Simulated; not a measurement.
# Ga₂AsP: what the fields show

```yaml
crystal:
  lattice:
    - [3.91846, 0.00000, 0.00000]
    - [0.00000, 6.78226, 0.00000]
    - [0.00000, 0.00000, 6.45651]
  atoms:
    - { symbol: P, position: [0.00000, 0.66471, 0.00040] }
    - { symbol: As, position: [0.50000, 0.16832, 0.00075] }
    - { symbol: As, position: [0.50000, 0.83168, 0.50075] }
    - { symbol: P, position: [0.00000, 0.33529, 0.50040] }
    - { symbol: Ga, position: [0.00000, 0.65979, 0.36816] }
    - { symbol: Ga, position: [0.50000, 0.17381, 0.38069] }
    - { symbol: Ga, position: [0.50000, 0.82619, 0.88069] }
    - { symbol: Ga, position: [0.00000, 0.34021, 0.86816] }
```

Space group Pmc2₁; started from the ordered alloy on wurtzite lattice prototype, which need not be the ambient phase; computed pressure about 3 GPa in this cell.

Computed with an electronic-structure code, DFT, PBE with spin-orbit coupling, plane waves, PAW.

The density is the valence pseudo-density of a PAW calculation; it isn't the true density close to the nuclei.

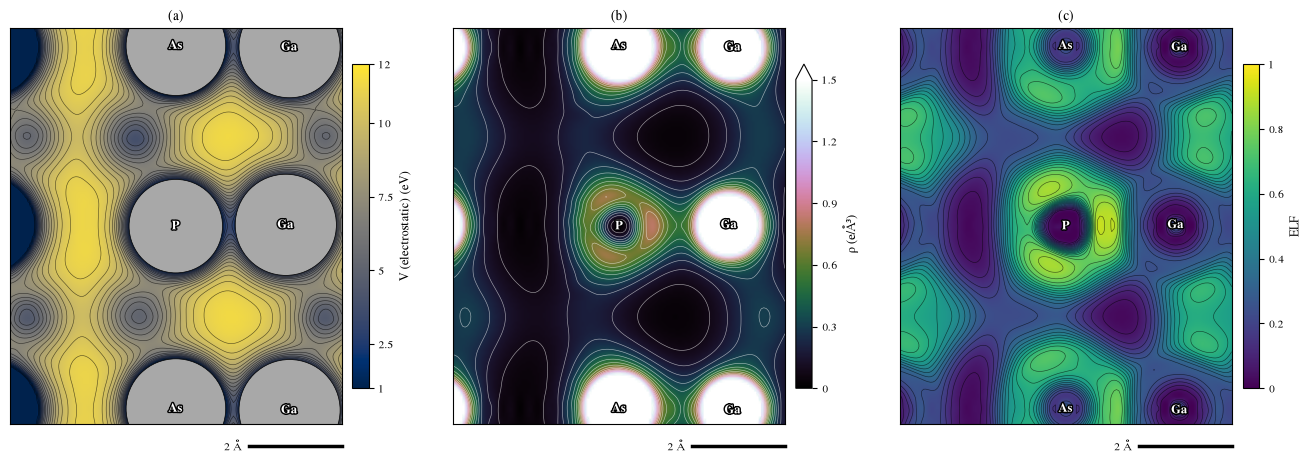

Figure 1. (a) electrostatic potential energy of an electron; (b) valence electron density; (c) electron localisation function on the (110) plane of the conventional cell. Grey discs cover the atomic cores in the potential map.

> What does the map show?

The section cuts through P, As and Ga sites. Ga–P (2.37 Å): the density is about 0.54 e/Å³ at the midpoint; the ELF peaks at about 0.90 in the valence shell of P, 0.7 Å from its nucleus, and is about 0.75 at the midpoint. Ga–As (2.45 Å): ρ is about 0.51 e/Å³ halfway, with its minimum of 0.44 e/Å³ about 1.1 Å from Ga; the ELF peaks at about 0.80 between the atoms, as expected for localised, covalent bonding. Between the atoms the lowest density in this plane is 0.02 e/Å³. Outside the cores the potential energy rises away from the atoms and is highest about 2.3 Å from the nearest atoms; its zero is arbitrary.

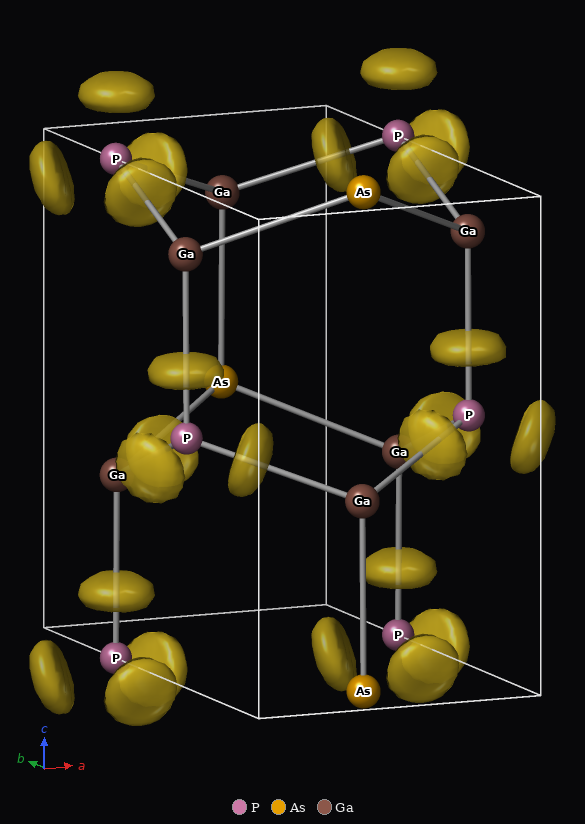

Figure 2. Isosurface of the electron localisation function at 0.85 (yellow), seen slightly off an axis. Core shells and regions of very low density are left out. Sticks mark near contacts.

> Identify the bonds, lone pairs and shells in this picture.

The surface consists of eight lobes of the valence shell of P pointing towards Ga (polar bonds), counted in one cell of 8 atoms. Regions shared between cells count once. Along the contacts the grid gives the following. Ga–P (2.36 Å): the ELF peaks at about 0.90 between the atoms (localised, covalent bonding). Ga–As (2.44 Å): the ELF peaks at about 0.80 between the atoms (a shared electron pair).

> Does the calculation make it a metal, or give it a gap?

It is gapped, with a Kohn–Sham gap of 0.93 eV at the computed k-points (the band edges may lie off the mesh, which would make the gap smaller).

Cost: the run behind this (8 atoms in its input) took 11 s on one NVIDIA H100 GPU, with 2 threads of AMD EPYC 7R13 (Zen 3). The host was shared, so the time is rough. The program was a development build.
